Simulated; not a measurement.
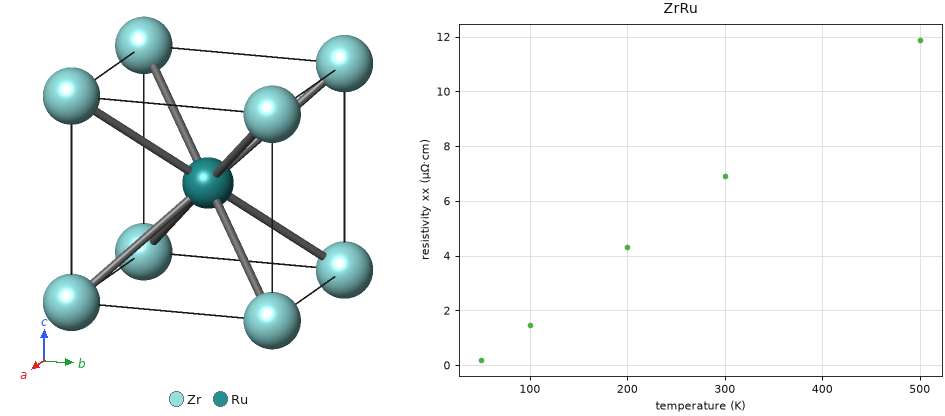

The figure shows the resistivity xx against temperature for ZrRu, space group Pm-3m (No. 221) (cell built by us, not taken from a database). The conventional cell is drawn beside the plot.

Structure:
```yaml
crystal:
  lattice:
    - [3.27038, 0.00000, 0.00000]
    - [0.00000, 3.27038, 0.00000]
    - [0.00000, 0.00000, 3.27038]
  atoms:
    - { symbol: Zr, position: [0.00000, 0.00000, 0.00000] }
    - { symbol: Ru, position: [0.50000, 0.50000, 0.50000] }
```

How it was computed, with an electronic-structure code: plane-wave density functional theory, PAW datasets, Methfessel-Paxton smearing 0.2 eV: resistivity and Hall coefficient from the Boltzmann equation with scattering by harmonic phonons alone, displaced supercell. Level: PBE, no spin polarisation.

```tsv
setting	value
PAW set	soft_2
wave cutoff	420 eV
k mesh	10×10×10
supercell	(2, 2, 2)
fine mesh	20×20×20
```

The resistivity zz equals the resistivity xx.

From this curve and the settings, what does the calculation give for the Hall coefficient at the same points?

The Hall coefficient goes from 101.02 ×10⁻¹¹ m³/C at temperature 50 K to 98.34 ×10⁻¹¹ m³/C at 500 K, not monotonically, with a high of 105.92 ×10⁻¹¹ m³/C at 100 K.

| temperature (K) | Hall coefficient (×10⁻¹¹ m³/C) |
| --- | --- |
| 50 | 101.02 |
| 100 | 105.92 |
| 200 | 102.18 |
| 300 | 100.72 |
| 500 | 98.34 |

Limits of the calculation: not converged in the fine mesh; small supercell, couplings not converged in it.

Cost: the PBE phonon run behind this took 31 s on 8 threads of Arm Neoverse V2, with a peak memory of 2.3 GiB. Command: `dft run input.yaml --threads 8 --pin off --max-ram 15360MiB --backend cpu --events-out ev --progress --plain --runs-dir out`. The host was shared with other jobs. The program was a development build.
